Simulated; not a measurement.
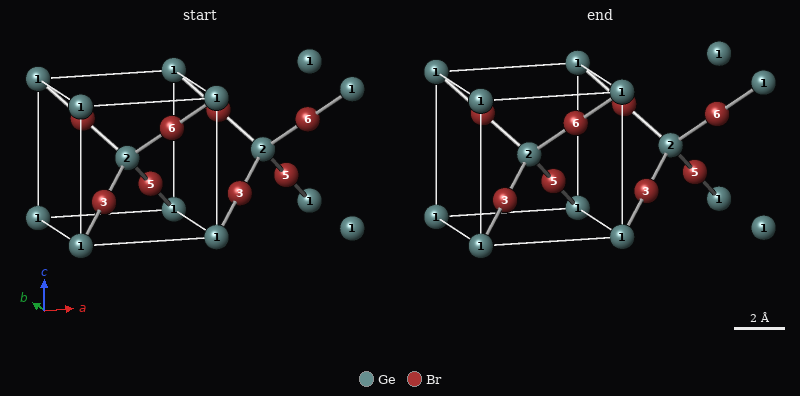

The structure of solid GeBr₂ (built on the cuprite_224 type) (coarse preliminary run) before (left) and after (right) a relaxation, at one scale.

Style: ball-and-stick. Shown: the cell of the calculation, repeated 2 × 1 × 1 with one cell outlined, slightly off an axis.

Case: anti-cuprite type (Pn-3m, No. 224).

All numbers below come from DFT r2SCAN, scalar-relativistic, plane waves, PAW.

Input file:
```yaml
crystal:
  lattice:
    - [5.7953467844, 0.0, 0.0]
    - [0.0, 5.7953467844, 0.0]
    - [0.0, 0.0, 5.7953467844]
  atoms:
    - { symbol: Ge, position: [0.0, 0.0, 0.0] }
    - { symbol: Ge, position: [0.5, 0.5, 0.5] }
    - { symbol: Br, position: [0.25, 0.25, 0.25] }
    - { symbol: Br, position: [0.25, 0.75, 0.75] }
    - { symbol: Br, position: [0.75, 0.75, 0.25] }
    - { symbol: Br, position: [0.75, 0.25, 0.75] }
basis:
  ecutwfc: 500
kpoints:
  mp_grid: { grid: [4, 4, 4] }
hamiltonian:
  xc: r2scan
scf:
  occupations: { method: gaussian, width: 0.1 }
  lower_state_search: "off"
output:
  forces: true
  stress: true
  eigenvalues: true
relax:
  adjacent_minimum: "off"
  f_tol: 0.04
  max_steps: 70
  cell: { stress_tol: 0.4 }
```

Command:
```bash
dft run input.yaml --threads 1 --pin off --max-ram 2560MiB --backend cpu --events-out ev --progress --plain --runs-dir out
```

> Summarise the run.

The atoms keep their places relative to the cell (all moves are under 0.005 Å). The volume changes by +13.0 %, with a = b = c 5.795 → 6.037 Å (+4.2 %). Among the contacts that change: Ge1–Br3 2.509 → 2.614 Å. The space group stays Pn-3m (No. 224). After 1 accepted move (2 points after the start) the energy has fallen by 53.3 meV per atom. All forces vanish by symmetry, so only the cell relaxes. The pressure goes from 4.41 to 0.07 GPa. The SCF was repeated once at an unchanged geometry on a basis and grid sized afresh for the cell, which shifted the energy by 0.7 meV per atom at most.

The r2SCAN cell relaxation behind this (6 atoms in its input) took 43 s of wall time on one thread of Arm Neoverse V1, with a peak memory of 0.82 GiB. The host was shared, and the program was a development build.
